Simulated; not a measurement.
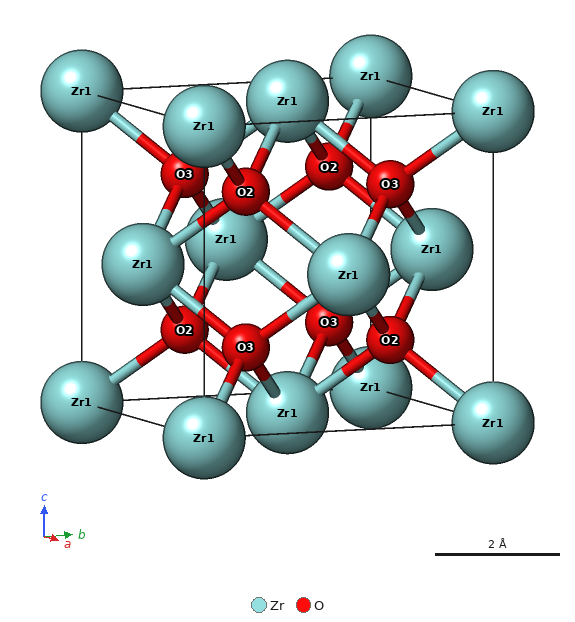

Figure 1. The input geometry of run 1 (ball-and-stick view of the cell 4 times as large as that of the calculation, set on its symmetry axes, seen slightly off an axis; atoms are numbered from 1 in the order of the input). Near neighbours in the crystal (not all of them lie inside the picture): Zr has 8 O at 2.20 Å; O has 4 Zr at 2.20 Å.

**ZrO₂: a failed or faulty run and its cure**

System: ZrO₂ (Fm-3m, 3 atoms in the cell).
Method of run 1: DFT, PBE, plane waves, PAW.

The structure was built on a prototype by a generator. The geometry comes from this level: r2SCAN. Text and figures count atoms from 1; the logs count them from 0 in places.

Input, run 1:
```yaml
crystal:
  lattice:
    - [0.0, 2.5447135875, 2.5447135875]
    - [2.5447135875, 0.0, 2.5447135875]
    - [2.5447135875, 2.5447135875, 0.0]
  atoms:
    - { symbol: Zr, position: [0.0, 0.0, 0.0] }
    - { symbol: O, position: [0.25, 0.25, 0.25] }
    - { symbol: O, position: [0.75, 0.75, 0.75] }
kpoints:
  mp_grid: { grid: [6, 6, 6] }
hamiltonian:
  xc: pbe
scf:
  occupations: { method: fixed }
  n_extra_bands: 4
  max_iter: 89
output:
  forces: true
  stress: true
  eigenvalues: true
basis:
  ecutwfc: 40
```

Launched with:
```bash
dft run input.yaml --threads 4 --pin off --max-ram 3686MiB --backend cpu --events-out ev --progress --plain --runs-dir out
```

Hardware: 4 threads of Arm Neoverse N1, 16 GiB of memory available, shared host.

Output (run 1):
```
Error: inconsistent input (scf.n_extra_bands, basis.ecutwfc, kpoints): n_bands = 16 exceeds the smallest per-k basis n_pw = 15 (k-point 0, counted from 0 among those solved) — raise basis.ecutwfc or lower scf.n_extra_bands
```

Question: What went wrong, and how is the input to be mended?

Answer: Some settings of this run were drawn to be unusual or wrong. The program refused the input: “inconsistent input (scf.n_extra_bands, basis.ecutwfc, kpoints): n_bands = 16 exceeds the smallest per-k basis n_pw = 15 (k-point 0, counted from 0 among those solved) — raise basis.ecutwfc or lower scf.n_extra_bands”

A run of the same system that converges differs from this input as follows (lines with − go, lines with + come):
```diff
-  max_iter: 89
-basis:
-  ecutwfc: 40
```

Output, shortened to warnings, some set-up lines, iterations and results (run 2):
```
Basis set: ecut = 420 eV, 645 PW (Γ), exchange–correlation on 50×50×50 points (8 copies of the dense FFT grid, shifted against one another)
Symmetry: 48 space group operations
k-points: 16 of 216
Initial density: superposition of atomic densities (neutral atoms: chi_scale 0, normalization atom), corrected by the library's trained network
[...]
SCF iter   1: F=—  HF=-5323.814906 eV  |F-HF|=—  |Δ(HF+E_count)|=         —  Δρ=2.19e-3  dr2=1.04e-3  ethr=1.77e-3  ⟨swp⟩=4.0  Hψ=1128  notcnv=0  defer=32
SCF iter   2: F=—  HF=-5323.814337 eV  |F-HF|=—  |Δ(HF+E_count)|=   5.70e-4  Δρ=1.46e-3  dr2=5.44e-4  ethr=4.33e-6  ⟨swp⟩=2.0  Hψ=608  notcnv=0  defer=32
SCF iter   3: F=—  HF=-5323.814234 eV  |F-HF|=—  |Δ(HF+E_count)|=   1.03e-4  Δρ=5.78e-4  dr2=1.84e-5  ethr=2.27e-6  ⟨swp⟩=2.0  Hψ=383  notcnv=0  defer=32
SCF iter   4: F=—  HF=-5323.814396 eV  |F-HF|=—  |Δ(HF+E_count)|=   1.62e-4  Δρ=1.47e-4  dr2=1.27e-6  ethr=7.69e-8  ⟨swp⟩=2.0  Hψ=425  notcnv=0  defer=11
SCF iter   5: F=-5323.814402 eV  HF=-5323.814402 eV  |F-HF|=4.25e-8  |Δ(HF+E_count)|=   5.94e-6  Δρ=1.29e-5  dr2=1.30e-8  ethr=5.31e-9  ⟨swp⟩=2.0  Hψ=448  notcnv=0  defer=14
SCF iter   6: F=-5323.814402 eV  HF=-5323.814402 eV  |F-HF|=8.73e-10  |Δ(HF+E_count)|=   5.06e-8  Δρ=2.32e-6  dr2=1.33e-9  ethr=5.42e-11  ⟨swp⟩=4.6  Hψ=1262  notcnv=0
SCF 1 converged in 6 iterations: F = -5323.814402 eV  dr2 = 1.33e-9
SCF converged after 6 iterations
Free energy (F): -5323.814402 eV
Harris-Foulkes:  -5323.814402 eV  (|F-HF|=8.73e-10)
Internal energy: -5323.814402 eV  (E = F + TS)
E sigma→0 (E₀):  -5323.814402 eV
Fermi energy:    12.157864 eV
--- Per-component energies (eV) ---
  E_band       = -60.699151
  E_kinetic    = 688.021394
  E_local      = -1139.759860  (includes V_loc(G=0)·N_el)
  E_nonlocal   = 171.155447
  E_hartree    = 376.461440
  E_xc         = -312.138630
  E_vxc        = -383.083401  (∫ρ·V_xc dr)
  E_paw        = -3268.853458  (= ΣΔE_a)
  E_vpaw       = -149.960004  (= ΣTr[D̂ρ^β])
  E_aug_tail   = 0.005026  (compensation charges beyond the density's cutoff)
  E_ewald      = -1838.705759
  E_smearing   = -0.000000  (= −TS)
  E_closure    = 0.000000  (closes the sum)
  Σ components = -5323.814402   (vs F -5323.814402, Δ=0.00e0)
--- Forces (eV/Å), atoms counted from 1 ---
  atom   1  Zr    -0.00000000    -0.00000000    -0.00000000
  atom   2  O     -0.00000000     0.00000000    -0.00000000
  atom   3  O     -0.00000000    -0.00000000    -0.00000000
  max |Σ_I F_I| component: 1.04e-17 eV/Å
--- Stress (GPa, compression-positive) ---
        3.798788      -0.000000      -0.000000
       -0.000000       3.798788      -0.000000
       -0.000000       0.000000       3.798788
  P = ⅓ Tr σ = 3.7988 GPa (37.988 kbar)
```

The two runs side by side:

```csv
quantity,run 1,run 2
outcome,refused,converged
free energy per atom (eV),–,−1774.6048
gap on the mesh (eV),–,3.36
pressure (GPa),–,3.80
volume per atom (Å³),–,10.99
largest force (eV/Å),–,0.000
SCF iterations,–,6
irreducible k-points,–,16
plane waves at Γ,–,645
```
